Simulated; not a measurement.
## Molecular dynamics of C$_{19}$H$_{4}$ (part 2 of 2)

C$_{19}$H$_{4}$ (slab, 23 atoms in the cell); DFT PBEsol, scalar-relativistic, plane waves, PAW, no spin polarisation; cutoff 420 eV, 2×2×1 k-mesh, Fermi–Dirac smearing of 0.05 eV. It belongs to a series of runs on one base structure; here: dynamics from the last frame of the run before.

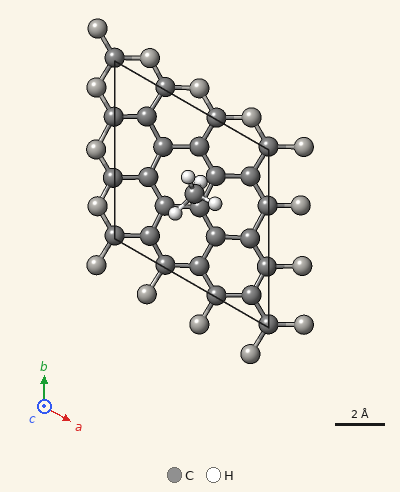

The geometry at step 145 of the log (ball-and-stick view of the cell of the calculation, along the c axis; neighbours outside the cell are drawn fainter).

**Trajectory as extended XYZ (Å, eV, eV/Å), 9 of the 291 frames kept, from step=0 to step=290**
```
23
Lattice="7.3980 0.0000 0.0000 -3.6990 6.4069 0.0000 0.0000 0.0000 12.0000" Properties=species:S:1:pos:R:3:forces:R:3 step=0 time_fs=0.0 energy=-4748.71997 temperature=717.4
C    -0.0588    0.0805    0.5522   -1.3261  -1.6231  -0.9326
C     1.1861    0.7573    0.6230   -1.3825   0.4719   0.0766
C    -1.2826    2.1878    0.4487    0.3567  -1.1319   0.0997
C    -0.0246    2.8793    0.6625   -1.9323  -0.2881  -0.4239
C    -2.5360    4.3345    0.6014    0.2246  -1.5087  -1.1732
C    -1.2550    5.0354    0.7037   -3.8524   0.6201   0.0432
C     2.3684    0.0963    0.7262    3.0136  -3.3921  -0.0038
C     3.6686    0.7183    0.6888   -3.4648   2.2452  -0.8058
C     1.1741    2.1616    0.6764    0.4706   1.8253   0.6963
C     2.4138    2.8973    0.7800    0.1962  -1.3314  -1.7182
C    -0.1035    4.2994    0.7883    2.7486   0.0395  -0.1381
C     1.1564    5.0011    0.8033    0.0920   1.1693  -1.1183
C     4.8367    0.0526    0.5958    2.5449  -2.3867   0.3045
C     6.0891    0.7477    0.4065    0.8881   0.2721   1.3274
C     3.6059    2.1380    0.5347    1.5388   1.3343   0.9963
C     4.8866    2.8211    0.4230   -1.4204   3.4389   1.3036
C     2.3870    4.3222    0.6966   -0.0243  -0.0570   0.0360
C     3.6161    5.0338    0.5120    1.3291   0.3027   1.4425
C     2.3979    3.3634    4.9588    0.4504   1.2571  -2.1302
H     2.6121    4.4889    5.0204    0.4014  -1.4672   0.2334
H     2.3799    3.1540    3.8044   -0.7409   0.1762   1.8933
H     3.1392    2.6565    5.3268    0.6104   0.3803   0.3978
H     1.5030    3.2252    5.5560   -0.7218  -0.3468  -0.4065
23
Lattice="7.3980 0.0000 0.0000 -3.6990 6.4069 0.0000 0.0000 0.0000 12.0000" Properties=species:S:1:pos:R:3:forces:R:3 step=36 time_fs=18.0 energy=-4748.64050 temperature=615.9
C    -0.0474    0.0125    0.4568    1.1584   1.3050   1.4741
C     1.2153    0.7717    0.5807   -1.2263   0.1121   0.5193
C    -1.2979    2.2129    0.3985    2.1543  -0.9910   2.4418
C    -0.0347    2.9268    0.5464   -1.5153  -0.7242   0.4829
C    -2.5717    4.2999    0.6341    1.0432   1.6989   0.2325
C    -1.3478    4.9809    0.6977    1.1922   3.4944  -0.8063
C     2.4275    0.0573    0.6556    0.1991  -0.7521  -0.5595
C     3.6883    0.7613    0.5727   -1.5942   0.6594   1.9475
C     1.1741    2.1955    0.7728    0.9967  -0.1814  -2.6163
C     2.4513    2.9099    0.6417   -1.0097  -1.3840   1.2693
C    -0.1175    4.3599    0.6585    2.1458  -1.5333   0.3005
C     1.1599    5.0559    0.7480    0.2334  -0.8777  -0.8261
C     4.8869    0.0527    0.7358    1.4090  -0.4237  -1.0956
C     6.1676    0.7185    0.5765   -2.1591   2.4609  -0.9650
C     3.6794    2.2095    0.6717   -0.7459  -0.8164  -1.0157
C     4.9017    2.9488    0.6401   -0.6010  -3.4937  -1.1863
C     2.4202    4.3097    0.6150   -1.7794   1.2491   0.6348
C     3.6228    5.0135    0.5765    0.0989   0.1976  -0.2227
C     2.2273    3.4069    4.9240    1.1407  -1.4407   2.7791
H     2.7657    4.2801    5.1979    0.5753   1.3412   0.1064
H     1.7554    3.5294    4.0107   -0.6469  -0.1149  -2.2653
H     2.9955    2.5843    5.0710   -1.0523   0.4407  -0.6686
H     1.4490    3.3060    5.6937   -0.0169  -0.2264   0.0391
23
Lattice="7.3980 0.0000 0.0000 -3.6990 6.4069 0.0000 0.0000 0.0000 12.0000" Properties=species:S:1:pos:R:3:forces:R:3 step=72 time_fs=36.0 energy=-4748.48247 temperature=545.6
C    -0.0576    0.1105    0.6601   -0.2871  -2.6228  -0.2062
C     1.1682    0.7626    0.6609    0.4258   1.6027  -1.7241
C    -1.2484    2.1764    0.7473   -2.8730   1.8829  -1.5282
C    -0.0610    2.8704    0.5916    1.5661   2.0398  -0.1209
C    -2.4633    4.3107    0.6579   -2.3826   2.0979  -0.8931
C    -1.2726    5.1042    0.5284    0.8218  -4.0851   0.4155
C     2.4044    0.0752    0.5206    0.1432   0.1366   1.8572
C     3.6026    0.7900    0.7425    1.7105  -0.6134  -1.8755
C     1.2037    2.1937    0.5007   -3.2362  -2.0344   1.6085
C     2.3305    2.9131    0.6140    4.2990  -0.2908  -0.2043
C     0.0141    4.3070    0.5341   -3.0756   1.7622   0.2792
C     1.1734    5.0988    0.5933    1.0040  -2.4798   0.3982
C     4.8978    0.0899    0.6756   -1.7849   0.4028  -0.1365
C     6.0968    0.8140    0.6358    0.6136  -1.5913   1.0587
C     3.6234    2.1760    0.6527   -0.6143   1.7666   0.5233
C     4.8445    2.9000    0.6472    1.8728  -0.1912   0.9919
C     2.3813    4.2901    0.6917    1.4724   3.7938  -0.9344
C     3.6333    5.0703    0.6582    0.3265  -1.5767   0.5026
C     2.0721    3.4216    4.8764    0.5188  -0.4546   0.4772
H     3.0169    4.0484    5.0284   -1.6293   0.3456  -0.6908
H     1.3872    3.4823    3.9656    1.3908   0.3337   0.7107
H     2.6309    2.4541    4.9040   -0.9908  -0.1392  -0.0957
H     1.3895    3.5012    5.7651    0.7087  -0.0855  -0.4131
23
Lattice="7.3980 0.0000 0.0000 -3.6990 6.4069 0.0000 0.0000 0.0000 12.0000" Properties=species:S:1:pos:R:3:forces:R:3 step=109 time_fs=54.5 energy=-4748.46504 temperature=574.0
C    -0.1150    0.0420    0.7837    0.3412   1.7650  -0.6748
C     1.0926    0.7751    0.5335    1.1856   1.6456   2.2805
C    -1.2918    2.2334    0.8529   -1.7991  -0.9394  -1.7891
C    -0.1242    2.9597    0.5704    1.9831  -1.6333   0.9615
C    -2.5825    4.3296    0.5412    2.4103   1.2675   0.9532
C    -1.3413    5.0521    0.4412    1.0248  -0.2413   1.5967
C     2.3496    0.0599    0.6724   -0.2382   1.2226  -2.2499
C     3.5674    0.8102    0.6541    0.8495  -1.2679   0.1886
C     1.1439    2.2452    0.5639    0.6427  -1.4675  -0.3898
C     2.4349    2.9467    0.5971   -2.4192   0.4247   0.5226
C    -0.0638    4.3431    0.4850   -2.0962   0.9590  -0.5378
C     1.1730    5.0458    0.5107   -0.7100   0.3154   0.4643
C     4.8131    0.0263    0.5847    0.3598   2.6656   1.4761
C     6.0401    0.7405    0.8380    0.3583   1.3088  -0.8653
C     3.6383    2.2407    0.7279   -0.7481  -1.2052  -0.5399
C     4.8610    2.9614    0.7113    0.5485  -2.0339   0.2317
C     2.4142    4.4083    0.6730   -0.2012  -2.8437  -0.1342
C     3.6412    5.0610    0.8014   -1.4922   0.0578  -1.4833
C     1.9791    3.3783    5.0407    1.2139   3.3075  -1.4853
H     3.0857    3.7299    5.1298   -1.8133  -0.4498   0.3459
H     1.6253    3.8471    4.0767    0.4485  -0.6157   0.2295
H     1.9353    2.3403    4.9492   -0.2564  -1.9343   0.0843
H     1.2469    3.8490    5.7029    0.4077  -0.3074   0.8146
23
Lattice="7.3980 0.0000 0.0000 -3.6990 6.4069 0.0000 0.0000 0.0000 12.0000" Properties=species:S:1:pos:R:3:forces:R:3 step=145 time_fs=72.5 energy=-4748.57535 temperature=632.7
C    -0.0757    0.1158    0.7008    0.3532  -1.0396   0.2596
C     1.2042    0.8368    0.7378   -3.0040  -1.4418  -1.2061
C    -1.3387    2.1594    0.6888    1.6374   2.9632   0.7137
C    -0.0756    2.9216    0.5966   -2.4116   0.0920  -0.2833
C    -2.5795    4.3763    0.6929   -1.1885  -2.9894  -0.7664
C    -1.3920    5.0732    0.5692    2.2833   0.2238  -1.0177
C     2.3623    0.1154    0.5056    0.5116  -1.5787   1.2892
C     3.6156    0.7761    0.5828    0.3311  -0.0449   0.3581
C     1.1118    2.2299    0.6890    2.9908   0.6486  -0.0673
C     2.4088    2.9054    0.6587   -2.6167   1.9529  -0.1596
C    -0.1680    4.3221    0.4033    1.6630   1.7822   2.0406
C     1.1288    5.0793    0.5513   -1.4130  -1.2389   0.0973
C     4.8439    0.0768    0.7226   -0.1542   0.4112  -0.7955
C     6.0998    0.8142    0.8393   -0.4304  -3.4789  -1.2290
C     3.5900    2.1860    0.6619    1.5108  -0.0939   0.3243
C     4.8671    2.8312    0.7436   -1.7785   4.2259  -0.7600
C     2.3313    4.3683    0.6329    1.4703  -1.2032  -0.6561
C     3.5879    5.0725    0.5636    0.2454   0.8099   1.8677
C     1.9397    3.2816    5.1822   -1.8813  -2.2192   0.3165
H     2.8881    3.3499    5.5860    2.6183  -0.2122   0.6401
H     1.9104    3.8291    4.2799   -0.2469   0.7324  -1.2554
H     1.6492    2.1734    5.0132    0.3418   1.6648   0.3137
H     1.3571    3.7509    5.9702   -0.8319   0.0339  -0.0246
23
Lattice="7.3980 0.0000 0.0000 -3.6990 6.4069 0.0000 0.0000 0.0000 12.0000" Properties=species:S:1:pos:R:3:forces:R:3 step=181 time_fs=90.5 energy=-4749.14217 temperature=720.9
C    -0.0890    0.0449    0.5908    0.2321   0.5003  -0.3402
C     1.1392    0.7574    0.6369    0.4017  -0.9479   0.0735
C    -1.3477    2.1858    0.6759    2.3133   0.6109  -1.0048
C    -0.0388    2.9069    0.6171   -2.3310   0.1634   0.9087
C    -2.5390    4.3503    0.6902    0.1056  -0.9000  -1.3744
C    -1.2992    5.0296    0.5425   -0.0210   0.3794   1.4983
C     2.3962   -0.0017    0.6050    0.0384   3.0619  -0.1098
C     3.6458    0.7541    0.6330   -1.0054   0.1339  -0.0659
C     1.1558    2.1848    0.6919   -0.7473   0.0556  -0.6195
C     2.3471    2.9365    0.6443    2.5287  -1.0895  -0.6057
C    -0.0532    4.3811    0.6334    0.2781  -2.9231  -0.7199
C     1.1722    5.0527    0.6018    0.1361  -0.9794  -0.2330
C     4.8691    0.0210    0.6398   -1.2430   2.5120  -0.5534
C     6.0554    0.7738    0.5693    1.6336   0.0140   0.9203
C     3.6142    2.2255    0.6189    0.0672  -0.7872   0.5080
C     4.8521    2.9473    0.6581   -1.0391  -1.5773   0.2483
C     2.4173    4.3298    0.5152   -2.0103  -0.8781   1.0999
C     3.6298    4.9928    0.5580    0.6622   2.6514   0.3783
C     2.0272    3.1276    5.3288   -1.4803  -0.8915   0.9655
H     2.9960    2.9029    5.8359   -0.2119  -0.1802  -0.9647
H     2.0710    3.7097    4.3462   -0.0274  -0.3377   1.5790
H     1.3782    2.1884    5.1663    1.3272   0.7895  -0.1259
H     1.4504    3.5247    6.2369    0.3922   0.6196  -1.4624
23
Lattice="7.3980 0.0000 0.0000 -3.6990 6.4069 0.0000 0.0000 0.0000 12.0000" Properties=species:S:1:pos:R:3:forces:R:3 step=218 time_fs=109.0 energy=-4748.38046 temperature=367.3
C    -0.0338    0.0500    0.4355   -2.0530  -0.0132   0.7585
C     1.1472    0.7417    0.4867    2.5942   0.4707   0.4783
C    -1.2535    2.1743    0.5452   -0.5455   1.0872   1.0382
C    -0.0441    2.8526    0.7193    0.2845   1.5873  -1.5646
C    -2.4751    4.2787    0.4724   -0.3005   3.7118   1.8803
C    -1.2024    5.0437    0.7024   -3.7485   0.0568  -1.1664
C     2.4290    0.0738    0.6805   -1.0522  -1.6540  -0.7110
C     3.6124    0.8047    0.6637    2.2375  -1.7478  -0.9368
C     1.1640    2.1469    0.4880    1.1037   0.9413   0.8912
C     2.4209    2.8758    0.5032   -0.1685   0.1060   1.0744
C    -0.0314    4.3069    0.7477    1.2213  -0.5696  -0.3047
C     1.1616    5.0386    0.5852    1.9202   1.1510  -0.5319
C     4.8794    0.1211    0.4072   -0.7217  -3.1431   2.4119
C     6.1243    0.7955    0.4710   -0.2591  -1.3446  -0.8597
C     3.6550    2.1621    0.6392    0.0686   3.1380  -0.9987
C     4.9059    2.9153    0.5732   -0.8191  -1.9821  -0.2810
C     2.4502    4.2960    0.5569   -1.9574   1.2070  -0.3307
C     3.6271    5.0719    0.5364    2.1956  -3.0031  -0.8399
C     2.1536    3.1297    5.5038    2.1431  -0.0238  -2.5932
H     3.0656    2.6385    5.9216   -0.8431   0.3228  -0.0363
H     2.4198    3.6539    4.5252    0.2267   0.3981   1.4265
H     1.4959    2.4808    5.0031   -0.9774  -2.1520  -0.2673
H     1.5059    3.6641    6.1220   -0.5494   1.4552   1.4627
23
Lattice="7.3980 0.0000 0.0000 -3.6990 6.4069 0.0000 0.0000 0.0000 12.0000" Properties=species:S:1:pos:R:3:forces:R:3 step=254 time_fs=127.0 energy=-4749.33048 temperature=651.8
C    -0.0427    0.0288    0.5029    1.2797  -0.0737  -0.9068
C     1.2266    0.7217    0.5172   -0.4846   2.0635   0.3577
C    -1.2357    2.1996    0.5599   -0.5995  -0.9347  -1.7222
C     0.0164    2.9368    0.5535   -1.4784  -1.3412   0.5494
C    -2.4847    4.3025    0.5744   -1.2400   1.2020  -1.1669
C    -1.3026    5.0256    0.6280    2.1610   0.4561  -0.1262
C     2.4648    0.0589    0.5873   -1.0409  -0.8194  -0.0342
C     3.7146    0.7574    0.5434   -1.9941   2.1062  -0.1760
C     1.2379    2.2139    0.5455   -1.0804  -1.5171  -0.0469
C     2.4118    2.9376    0.5645    1.9201  -1.4516  -0.1641
C    -0.0273    4.3386    0.6287    0.0685  -0.1215  -0.3085
C     1.2193    5.0219    0.5714   -1.2848   1.3363   0.0162
C     4.9102    0.0637    0.4911    0.4110  -1.3162   0.0224
C     6.1183    0.7287    0.4079    1.4679   2.5293   1.4641
C     3.6760    2.2240    0.5036   -0.2285  -1.9335  -0.1136
C     4.9108    2.8906    0.4355    1.0470  -0.1956   1.6442
C     2.4230    4.3393    0.5712    0.4407  -0.0099  -0.7904
C     3.6633    5.0241    0.4428    0.6351   0.0209   1.5078
C     2.2537    3.1565    5.5099   -0.0605  -2.2608   0.7878
H     2.9223    2.6043    6.2246   -0.6870   0.1930  -0.0590
H     2.9737    3.7742    5.0324    0.5316   0.5480  -1.4631
H     1.7093    2.3291    4.9070    0.7578   1.6857   0.5676
H     1.6167    3.8377    6.0697   -0.5418  -0.1656   0.1607
23
Lattice="7.3980 0.0000 0.0000 -3.6990 6.4069 0.0000 0.0000 0.0000 12.0000" Properties=species:S:1:pos:R:3:forces:R:3 step=290 time_fs=145.0 energy=-4748.70320 temperature=661.2
C     0.0219    0.1507    0.4620    1.2303  -2.4819   1.9551
C     1.2746    0.8734    0.6338   -2.2352  -2.5169  -1.1775
C    -1.1922    2.2103    0.4119   -1.0679  -0.4813   0.9755
C     0.0029    2.9023    0.4996    1.2254   1.4266   0.0479
C    -2.4626    4.3252    0.5059    1.1200  -0.8844  -0.1990
C    -1.2447    5.0475    0.4203    1.3743   0.0344   0.7417
C     2.4429    0.0833    0.4936    0.8578  -1.3868  -0.3165
C     3.6735    0.6848    0.3730    2.1401   3.9438   0.7972
C     1.2486    2.2388    0.6690    1.7350   0.7603  -1.0379
C     2.5686    2.9000    0.5434   -2.9384   1.9647  -0.4621
C     0.0179    4.3391    0.4191   -0.4678   1.1929   0.2646
C     1.2757    5.0751    0.4828   -1.1090  -1.3916  -0.1959
C     4.9445    0.0669    0.4971   -0.2227  -0.5835  -0.5950
C     6.1910    0.7927    0.5323   -0.2892   0.3854  -1.1640
C     3.7570    2.2137    0.3567   -1.7157  -3.0514   1.1429
C     4.9462    2.8957    0.4420    1.4715   1.2873  -0.6411
C     2.5057    4.3514    0.4662    1.6160  -0.6350   1.1949
C     3.7624    5.0380    0.5566   -2.7242   2.4177  -1.3261
C     2.3444    3.1591    5.6201   -0.5070   1.4570   2.2883
H     2.7093    2.4260    6.3501    0.3861   0.2478   0.4569
H     3.1050    3.9952    5.4985   -0.5694  -1.2869  -0.6392
H     2.0175    2.4752    4.8499   -0.1356   0.5680  -1.1265
H     1.4763    3.7023    6.1625    0.8256  -0.9861  -0.9844
```

The run was set up as follows.

**Input file**
```yaml
crystal:
  lattice:
    - [7.398, 0.0, 0.0]
    - [-3.699, 6.406856, 0.0]
    - [0.0, 0.0, 12.0]
  atoms:
    - { symbol: C, position: [-0.00166182, 0.01257067, 0.04602059] }
    - { symbol: C, position: [0.21943343, 0.1182077, 0.05192051] }
    - { symbol: C, position: [-0.00263983, 0.34147324, 0.03738929] }
    - { symbol: C, position: [0.22138324, 0.44941622, 0.0552051] }
    - { symbol: C, position: [-0.00451566, 0.67654802, 0.05011934] }
    - { symbol: C, position: [0.22333073, 0.78593187, 0.0586427] }
    - { symbol: C, position: [0.32766101, 0.01503002, 0.060514] }
    - { symbol: C, position: [0.55195197, 0.11211006, 0.05740291] }
    - { symbol: C, position: [0.32739776, 0.33738569, 0.05637072] }
    - { symbol: C, position: [0.55238102, 0.45221424, 0.06500227] }
    - { symbol: C, position: [0.32154157, 0.67105614, 0.06569058] }
    - { symbol: C, position: [0.54661059, 0.7805914, 0.06694131] }
    - { symbol: C, position: [0.65789451, 0.00820649, 0.04965336] }
    - { symbol: C, position: [0.88142553, 0.11670844, 0.03387784] }
    - { symbol: C, position: [0.65427305, 0.33370955, 0.04455972] }
    - { symbol: C, position: [0.88069905, 0.44032584, 0.03525098] }
    - { symbol: C, position: [0.65996401, 0.67462385, 0.05804975] }
    - { symbol: C, position: [0.88163858, 0.7856893, 0.04266995] }
    - { symbol: C, position: [0.58661318, 0.52497427, 0.41323722] }
    - { symbol: H, position: [0.70339964, 0.70064401, 0.41836524] }
    - { symbol: H, position: [0.56783493, 0.49228682, 0.3170341] }
    - { symbol: H, position: [0.6316488, 0.41462713, 0.44389794] }
    - { symbol: H, position: [0.45486368, 0.50339555, 0.46300229] }
basis:
  ecutwfc: 420.0
kpoints:
  mp_grid: { grid: [2, 2, 1] }
hamiltonian:
  xc: pbesol
scf:
  occupations: { method: fermi_dirac, width: 0.05 }
  lower_state_search: "off"
md:
  timestep: 0.5
  n_steps: 290
  ensemble: nvt_langevin
  temperature: 750.0
  initial_velocities: maxwell_boltzmann
  seed: 388772
  friction: 0.01
```

Run as:
```bash
dft run input.yaml --threads 1 --pin off --max-ram 3072MiB --backend cpu --events-out ev --progress --plain --runs-dir out
```

**Summary**

| quantity | value |
| --- | --- |
| outcome | finished |
| mean temperature over the second half | 602 K |
| trajectory | 290 steps, 145 fs |
| ensemble | nvt_langevin |
| temperature in the input | 750.0 K |
| time step | 0.5 fs |
| electrons treated | 80 |
| potential energy (free energy of the electrons) (last step) | −4748.7032 eV |
| Fermi energy (last step) | −0.921 eV |
| largest force (length of the vector) (last step) | 4.557 eV/Å |
| hardware | 1 thread of AMD EPYC (Zen 3), 16 GiB of memory available, shared host |
| wall time | 18 min |
| peak memory | 0.92 GiB |

**Remarks**

The k-point mesh may be coarse for a cell of this size, so the results may not be converged. So short a trajectory is not equilibrated. The logged temperature at the start can lie below the typed one, since it is counted over all degrees of freedom.
